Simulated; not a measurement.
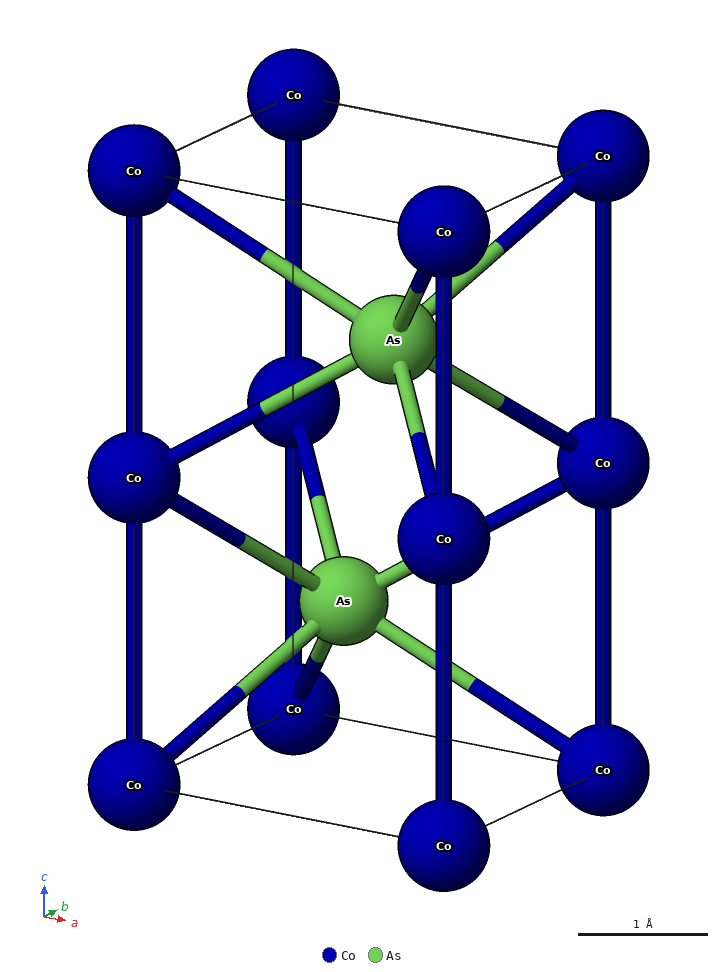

Structure drawing (ball-and-stick), viewed slightly off an axis. The edges of the conventional unit cell are marked. Cell: a = 3.72 Å, b = 3.72 Å, c = 4.85 Å, α = 90.00°, β = 90.00°, γ = 120.00°.

The structure is a generated cell, made by putting these elements into a known structure type (the compound may or may not exist in this form); no relaxation was done. It was run through an electronic-structure code as a DFT input.

In words:

Answer. The formula is CoAs. The atoms follow space group P6_3/mmc (No. 194); the Bravais lattice is primitive hexagonal. The structure is of the kind named nickel arsenide (NiAs) type. Counting shared atoms by their share gives 2 Co, 2 As, or 4 atoms. Co is coordinated by six As and two Co in a distorted cubic arrangement (about 2.5 Å to As, 2.4 Å to Co). Each As atom has six Co at about 2.5 Å around it. The bonds build a three-dimensional framework.

All computed values are from DFT, PAW plane waves, PBE+U. Settings: E_cut = 420 eV, k-point mesh 6×6×4, Fermi-Dirac smearing of 0.12 eV, U_eff = 3.57 eV on Co d, spinor wavefunctions.

Which atoms carry magnetic moments in this run, and how do they order?

Answer. The state reached is ferromagnetic. Sizes: Co 1.4 μB; net moment 2.4 μB in the run's cell of 4 atoms.

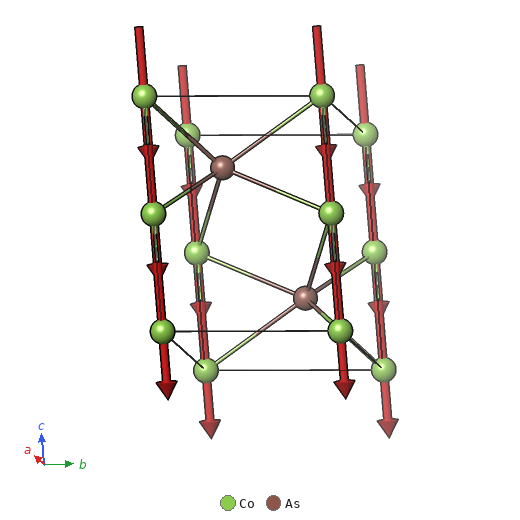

Site moments above 0.25 μB as arrows, small induced ones on non-metal atoms left out (red along the largest or up, blue against, purple across). The run's cell of 4 atoms is drawn.

Predict the gap.

Answer. No gap: in this calculation bands cross the Fermi level.

Give the Bader charge of each element.

Answer. Co +0.19 e; As -0.19 e.

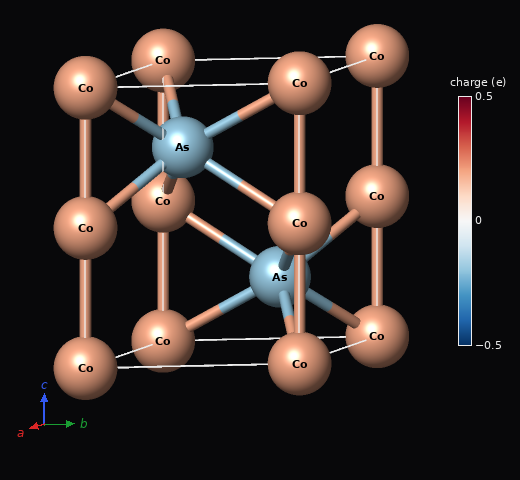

The atoms coloured by those charges. The run's cell of 4 atoms is drawn.

Does the calculation find this structure at rest?

Answer. No. All forces vanish to within 0.01 eV/Å. The pressure is 5.7 GPa, so the cell would expand.

Cost: the run behind this (4 atoms in its input) took 2.7 min of wall time on 2 threads (processor not recorded). The program was a development build.
